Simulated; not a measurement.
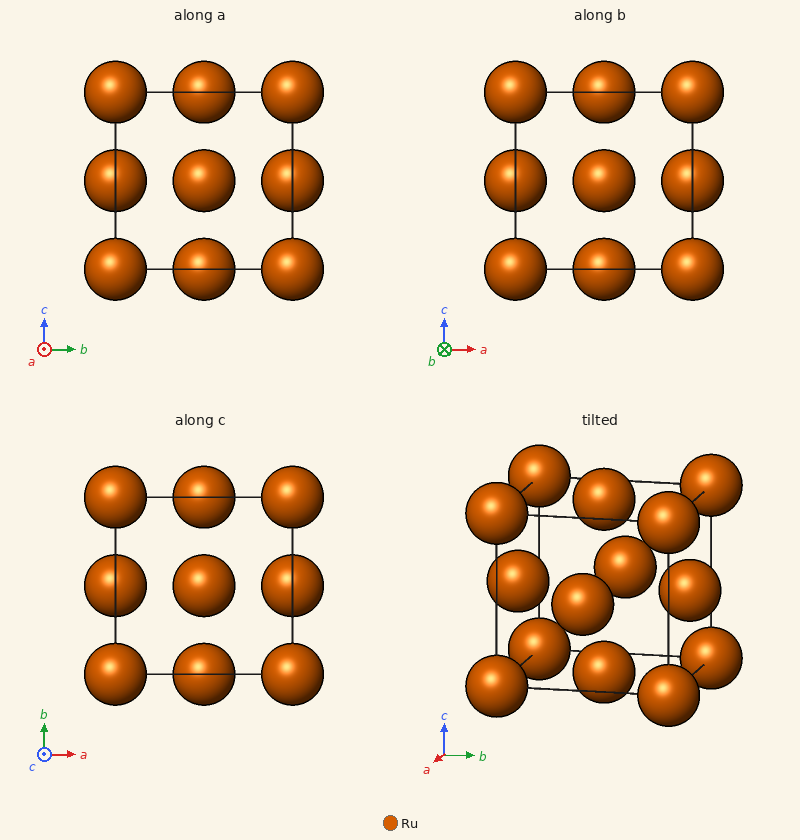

The structure above is drawn in spheres-only style and viewed along the a axis, along the b axis, along the c axis and slightly off an axis. The wireframe shows the conventional unit cell.

Lattice parameters: a = 3.7583 Å, b = 3.7583 Å, c = 3.7583 Å, α = 90.000°, β = 90.000°, γ = 90.000°.

Put the structure into a CIF with its space group and independent sites.

```cif
data_structure
_symmetry_space_group_name_H-M 'F m -3 m'
_symmetry_Int_Tables_number 225
_cell_length_a 3.7583
_cell_length_b 3.7583
_cell_length_c 3.7583
_cell_angle_alpha 90.000
_cell_angle_beta 90.000
_cell_angle_gamma 90.000
_cell_volume 53.08
loop_
_atom_site_label
_atom_site_type_symbol
_atom_site_symmetry_multiplicity
_atom_site_Wyckoff_symbol
_atom_site_fract_x
_atom_site_fract_y
_atom_site_fract_z
_atom_site_occupancy
Ru1 Ru 4 a 0.0000 0.0000 0.0000 1
```

Its origin is a structure type filled with this element by a generator (whether the element takes this form wasn't checked). The cell was then strained or its atoms displaced on purpose. It was run through an electronic-structure code as a DFT input.

At this level of theory the cell isn't at rest (compressed, at 7 GPa), so its distances can differ from those at equilibrium, the more so the softer the solid.

The r2SCAN single point behind this took 3.6 s of wall time on 2 threads (processor not recorded). The program was a development build.
